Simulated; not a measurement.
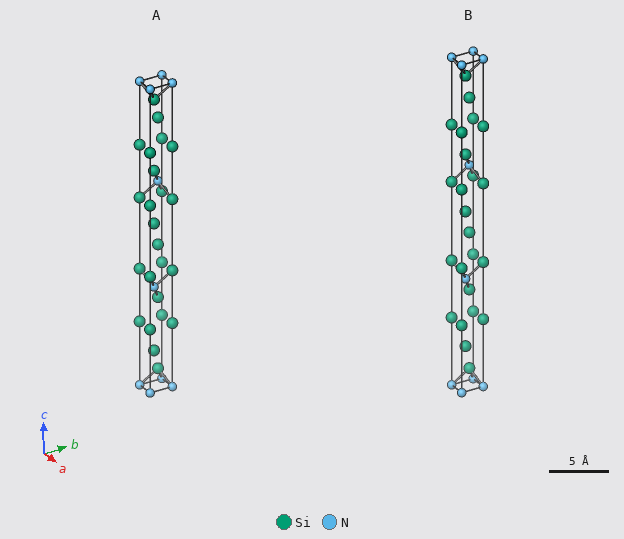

Two geometries of solid Si$_{4}$N (a generated structure, set up in R-3m), drawn at one scale. One is the start of a relaxation, the other its converged end. Style: ball-and-stick. Shown: the conventional cell (3 times the calculation's cell), slightly off an axis. Lengths and directions refer to the drawn axes.

Method: DFT PBE, scalar-relativistic, plane waves, PAW. Set-up: plane-wave cutoff 420 eV; k-point mesh 18 × 18 × 18; occupations gaussian; smearing width 0.1 eV; no spin polarisation; cell and atoms relaxed; force threshold 0.01 eV/Å; at most 80 steps.

> Which geometry has the lower energy?

Structure A is the relaxed one. The largest moves relative to the cell, 0.093 Å, are those of Si atoms. N stays in place. The drawn cell changes as follows: a = b 2.739 → 2.835 Å (+3.5 %), c 28.767 → 26.663 Å (−7.3 %); the volume changes by −0.7 %. Some distances before and after: N–Si 2.072 → 2.102 Å. Bond angles that change, for instance: Si–N–Si 82.7° → 84.8°, N–Si–N 82.7° → 84.8°, Si–N–Si 97.3° → 95.2°. The space group stays R-3m (No. 166). The energy falls by 0.154 eV per cell of the calculation in 6 accepted moves (9 points after the start). Largest force component: 0.21 eV/Å at the start, 0.00018 eV/Å at the end. Pressure: 0.17 GPa at the start and 0.01 GPa at the end. The line search rejected the trial step at point 3 of the run, counted from 0. At 2 points the geometry stayed and the basis and grid were re-selected for the new cell (energy shift of 2.8 meV per cell of the calculation at most each time).

The PBE cell relaxation behind this (5 atoms in its input) took 8.2 min (wall time) on one thread of Intel Xeon at 2.7 GHz, with a peak memory of 0.8 GiB. The command was `dft run input.yaml --threads 1 --pin off --max-ram 2560MiB --backend cpu --events-out ev --progress --plain --runs-dir out`. The host was shared, so the time is rough. The program was a development build.
